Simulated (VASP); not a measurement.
## Run report: SrO, band-structure calculation

System: SrO (Fm-3m, 2 atoms in the cell).
Method: DFT, PBE, plane waves, PAW (VASP 6.6.1).

The structure was built on a prototype by a generator. The geometry comes from this level: r2SCAN (a point of a series of strains). It belongs to a series of runs on one base structure; here: hydrostatic strain +4.0%.

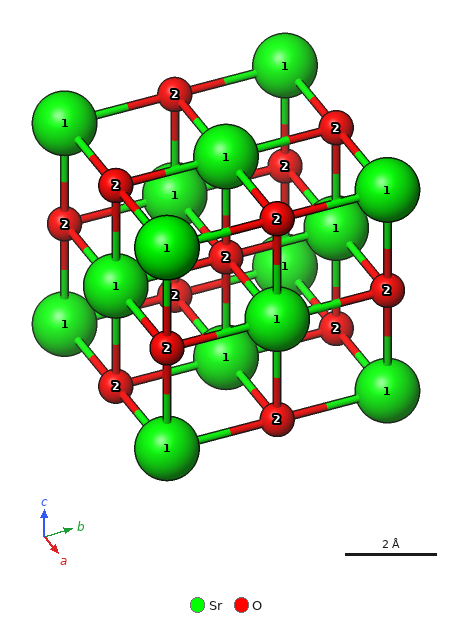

Figure 1. The structure (ball-and-stick view of the cell 4 times as large as that of the calculation, set on its symmetry axes, seen at an oblique angle; atoms are numbered from 1 in the order of the input). An atom can appear more than once, as a periodic image. Near neighbours in the periodic cell (some may lie outside the picture): Sr has 6 O at 2.68 Å; O has 6 Sr at 2.68 Å.

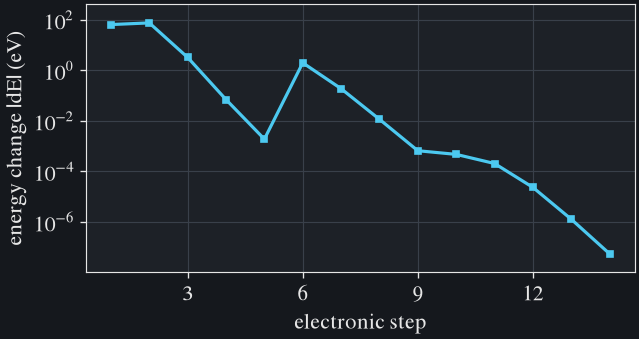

Figure 2. Convergence of the self-consistent field: energy change |dE| against the electronic step. It takes 14 electronic steps. The density is held fixed in the first few steps, and dE rises again when its update begins.

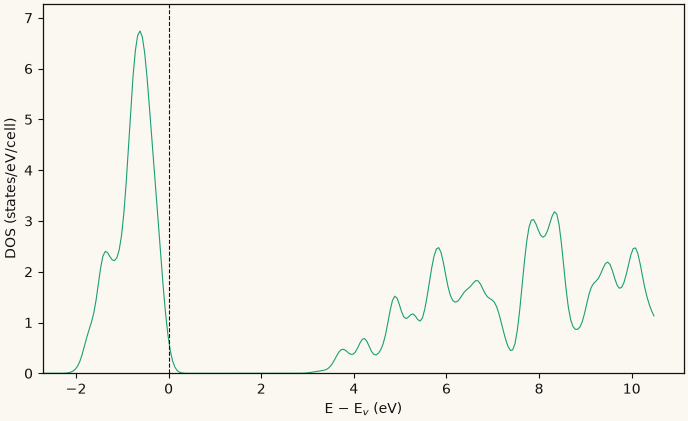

Figure 3. Density of states (the curve is built from the levels of the k mesh with Gaussians 0.3 eV wide, which also blur the band edges), with energies from the valence-band top. There is a gap of 3.14 eV on the k-point mesh. Small ripples come from the finite k-point mesh.

The input and output of the run follow.

INCAR:
```
ENCUT = 520.000000
SIGMA = 0.020000
EDIFF = 1.00e-07
GGA = PE
PREC = Accurate
IBRION = -1
ISIF = 2
ISMEAR = -1
NBANDS = 15
NELM = 120
NSW = 0
LASPH = .TRUE.
LCHARG = .TRUE.
LELF = .TRUE.
LWAVE = .FALSE.
LREAL = .FALSE.
```

KPOINTS:
```
KPOINTS created by Atomic Simulation Environment
0
Gamma
8 8 8
0 0 0
```

KPOINTS_OPT:
```
special points
6
Reciprocal
0.0000000000 0.0000000000 0.0000000000 1
0.5000000000 0.0000000000 0.5000000000 1
0.6250000000 0.2500000000 0.6250000000 1
0.3750000000 0.3750000000 0.7500000000 1
0.5000000000 0.5000000000 0.5000000000 1
0.5000000000 0.2500000000 0.7500000000 1
```

POSCAR:
```
Sr O
 1.0000000000000000
     0.0000000000000000    2.6830880188999999    2.6830880188999999
     2.6830880188999999    0.0000000000000000    2.6830880188999999
     2.6830880188999999    2.6830880188999999    0.0000000000000000
 Sr  O
   1   1
Cartesian
  0.0000000000000000  0.0000000000000000  0.0000000000000000
  2.6830880188999999  2.6830880188999999  2.6830880188999999
```

Command:
```bash
mpirun -np 1 vasp_std
```

OSZICAR:
```
N       E                     dE             d eps       ncg     rms          rms(c)
DAV:   1     0.658930240042E+02    0.65893E+02   -0.82543E+03   870   0.102E+03
DAV:   2    -0.108416081151E+02   -0.76735E+02   -0.69906E+02  1193   0.211E+02
DAV:   3    -0.141290104211E+02   -0.32874E+01   -0.32673E+01  1159   0.396E+01
DAV:   4    -0.141994536129E+02   -0.70443E-01   -0.70438E-01  1110   0.560E+00
DAV:   5    -0.142013679289E+02   -0.19143E-02   -0.19143E-02  1107   0.728E-01    0.133E+01
DAV:   6    -0.121870135896E+02    0.20144E+01   -0.73362E+00   891   0.187E+01    0.153E+01
DAV:   7    -0.119968285502E+02    0.19019E+00   -0.42451E-01   975   0.539E+00    0.889E+00
DAV:   8    -0.119851708618E+02    0.11658E-01   -0.13193E-01  1094   0.379E+00    0.531E-01
DAV:   9    -0.119845063471E+02    0.66451E-03   -0.83852E-03  1031   0.661E-01    0.240E-01
DAV:  10    -0.119849820962E+02   -0.47575E-03   -0.52944E-04   975   0.229E-01    0.982E-02
DAV:  11    -0.119851890333E+02   -0.20694E-03   -0.24445E-04   919   0.110E-01    0.323E-02
DAV:  12    -0.119852124585E+02   -0.23425E-04   -0.28295E-05   933   0.353E-02    0.189E-02
DAV:  13    -0.119852111752E+02    0.12833E-05   -0.81194E-07  1010   0.104E-02    0.321E-03
DAV:  14    -0.119852111205E+02    0.54669E-07   -0.26712E-07  1045   0.368E-03
   1 F= -.11985211E+02 E0= -.11985211E+02  d E =-.209128E-13
       N       E                     dE             ncg
DAV:   1    -0.905564145364E+02   -0.35500E+04      180
DAV:   2    -0.525914998389E+03   -0.43536E+03      243
DAV:   3    -0.543721046910E+03   -0.17806E+02      267
DAV:   4    -0.544087546956E+03   -0.36650E+00      209
DAV:   5    -0.544098233859E+03   -0.10687E-01      236
DAV:   6    -0.544098680918E+03   -0.44706E-03      209
DAV:   7    -0.544098699864E+03   -0.18946E-04      215
DAV:   8    -0.544098700661E+03   -0.79671E-06      162
DAV:   9    -0.544098700694E+03   -0.33046E-07      176
```

Parts of OUTCAR:
```
k-points           NKPTS =     29   k-points in BZ     NKDIM =     29   number of bands    NBANDS=     15

   NELECT =      16.0000    total number of electrons

   dimension x,y,z NGX =    28 NGY =   28 NGZ =   28
   dimension x,y,z NGXF=    56 NGYF=   56 NGZF=   56

  energy-cutoff  :      520.00
  volume of cell :       38.63
      direct lattice vectors                 reciprocal lattice vectors
     0.000000000  2.683088019  2.683088019    -0.186352440  0.186352440  0.186352440
     2.683088019  0.000000000  2.683088019     0.186352440 -0.186352440  0.186352440
     2.683088019  2.683088019  0.000000000     0.186352440  0.186352440 -0.186352440

 k-points in reciprocal lattice and weights: KPOINTS created by Atomic Simulation Env
   0.00000000  0.00000000  0.00000000       0.002
   0.12500000  0.00000000  0.00000000       0.016
   0.25000000  0.00000000  0.00000000       0.016
   0.37500000  0.00000000  0.00000000       0.016
   0.50000000  0.00000000  0.00000000       0.008
   0.12500000  0.12500000  0.00000000       0.012
   0.25000000  0.12500000  0.00000000       0.047
   0.37500000  0.12500000  0.00000000       0.047
   0.50000000  0.12500000  0.00000000       0.047
  -0.37500000  0.12500000  0.00000000       0.047
  -0.25000000  0.12500000  0.00000000       0.047
  -0.12500000  0.12500000  0.00000000       0.023
   0.25000000  0.25000000  0.00000000       0.012
   0.37500000  0.25000000  0.00000000       0.047
   0.50000000  0.25000000  0.00000000       0.047
  -0.37500000  0.25000000  0.00000000       0.047
  -0.25000000  0.25000000  0.00000000       0.023
   0.37500000  0.37500000  0.00000000       0.012
   0.50000000  0.37500000  0.00000000       0.047
  -0.37500000  0.37500000  0.00000000       0.023
   0.50000000  0.50000000  0.00000000       0.006
   0.37500000  0.25000000  0.12500000       0.047
   0.50000000  0.25000000  0.12500000       0.094
  -0.37500000  0.25000000  0.12500000       0.047
   0.50000000  0.37500000  0.12500000       0.047
  -0.37500000  0.37500000  0.12500000       0.094
  -0.25000000  0.37500000  0.12500000       0.047
  -0.37500000  0.50000000  0.12500000       0.023
  -0.25000000  0.50000000  0.25000000       0.012

 E-fermi :   1.6369

 k-point     1 :       0.0000    0.0000    0.0000
  band No.  band energies     occupation
      1     -31.7684      2.00000
      2     -13.8268      2.00000
      3     -13.5112      2.00000
      4     -13.5112      2.00000
      5     -13.5112      2.00000
      6       1.1048      2.00000
      7       1.1048      2.00000
      8       1.1048      2.00000
      9       4.2400      0.00000
     10       7.0116      0.00000
     11       7.0116      0.00000
     12       7.0116      0.00000
     13       8.9065      0.00000
     14       8.9065      0.00000
     15      13.1759      0.00000

 k-point     2 :       0.1250    0.0000    0.0000
  band No.  band energies     occupation
      1     -31.7573      2.00000
      2     -14.2609      2.00000
      3     -13.5202      2.00000
      4     -13.5202      2.00000
      5     -13.1069      2.00000
      6       0.6819      2.00000
      7       0.9493      2.00000
      8       0.9493      2.00000
      9       4.8960      0.00000
     10       6.8685      0.00000
     11       7.2752      0.00000
     12       7.2752      0.00000
     13       9.2343      0.00000
     14       9.2343      0.00000
     15      14.0397      0.00000

 k-point     3 :       0.2500    0.0000    0.0000
  band No.  band energies     occupation
      1     -31.7301      2.00000
      2     -14.7559      2.00000
      3     -13.5416      2.00000
      4     -13.5416      2.00000
      5     -12.6847      2.00000
      6      -0.0553      2.00000
      7       0.6089      2.00000
      8       0.6089      2.00000
      9       6.2747      0.00000
     10       6.8100      0.00000
     11       7.9847      0.00000
     12       7.9847      0.00000
     13      10.0663      0.00000
     14      10.0663      0.00000
     15      15.6570      0.00000

 k-point     4 :       0.3750    0.0000    0.0000
  band No.  band energies     occupation
      1     -31.7027      2.00000
      2     -15.1009      2.00000
      3     -13.5629      2.00000
      4     -13.5629      2.00000
      5     -12.4126      2.00000
      6      -0.6236      2.00000
      7       0.3065      2.00000
      8       0.3065      2.00000
      9       6.9396      0.00000
     10       7.8255      0.00000
     11       8.8284      0.00000
     12       8.8284      0.00000
     13      11.1264      0.00000
     14      11.1264      0.00000
     15      14.9577      0.00000

 k-point     5 :       0.5000    0.0000    0.0000
  band No.  band energies     occupation
      1     -31.6913      2.00000
      2     -15.2243      2.00000
      3     -13.5716      2.00000
      4     -13.5716      2.00000
      5     -12.3195      2.00000
      6      -0.8323      2.00000
      7       0.1901      2.00000
      8       0.1901      2.00000
      9       7.1046      0.00000
     10       8.5669      0.00000
     11       9.2238      0.00000
     12       9.2238      0.00000
     13      11.8316      0.00000
     14      11.8316      0.00000
     15      14.0810      0.00000

 [... the levels of 23 k-points are left out ...]

 k-point    29 :      -0.2500    0.5000    0.2500
  band No.  band energies     occupation
      1     -31.6676      2.00000
      2     -14.5197      2.00000
      3     -13.9501      2.00000
      4     -13.9501      2.00000
      5     -12.8454      2.00000
      6       0.1489      2.00000
      7       0.5756      2.00000
      8       0.5756      2.00000
      9       6.7589      0.00000
     10       6.7589      0.00000
     11       8.8109      0.00000
     12      11.1964      0.00000
     13      11.3453      0.00000
     14      12.3665      0.00000
     15      14.2734      0.00000

  Total       -1.5175461     -1.5175461     -1.5175461      0.0000000      0.0000000     -0.0000000
  in kB      -62.9386917    -62.9386917    -62.9386917      0.0000000      0.0000000     -0.0000000
  external PRESSURE =     -62.9386917 kB  Pullay stress =       0.0000000 kB

 POSITION                                       TOTAL-FORCE (eV/Angst)
 -----------------------------------------------------------------------------------
      0.00000      0.00000      0.00000         0.000000     -0.000000     -0.000000
      2.68309      2.68309      2.68309        -0.000000      0.000000      0.000000
 -----------------------------------------------------------------------------------
    total drift:                                0.000000      0.000000      0.000000

  FREE ENERGIE OF THE ION-ELECTRON SYSTEM (eV)
  ---------------------------------------------------
  free  energy   TOTEN  =       -11.9852111205 eV

  energy  without entropy=      -11.9852111205  energy(sigma->0) =      -11.98521112
```

Key numbers:

```csv
quantity,value
outcome,converged
space group (tolerance 0.01 Å),Fm-3m (225)
electrons treated,16
free energy,−11.9852 eV
Fermi energy,1.637 eV
band gap,3.14 eV
pressure,−6.29 GPa
largest force (length of the vector),under 0.001 eV/Å
hardware,"1 CPU thread, shared host"
wall time,12 s
peak memory,0.17 GiB
```

Remarks:

The cell is under a tension of 6.3 GPa at this level, so it is not at its volume of zero pressure.

Hardware used: one MPI rank of Intel Xeon Platinum 8488C. The machine was shared with other jobs.
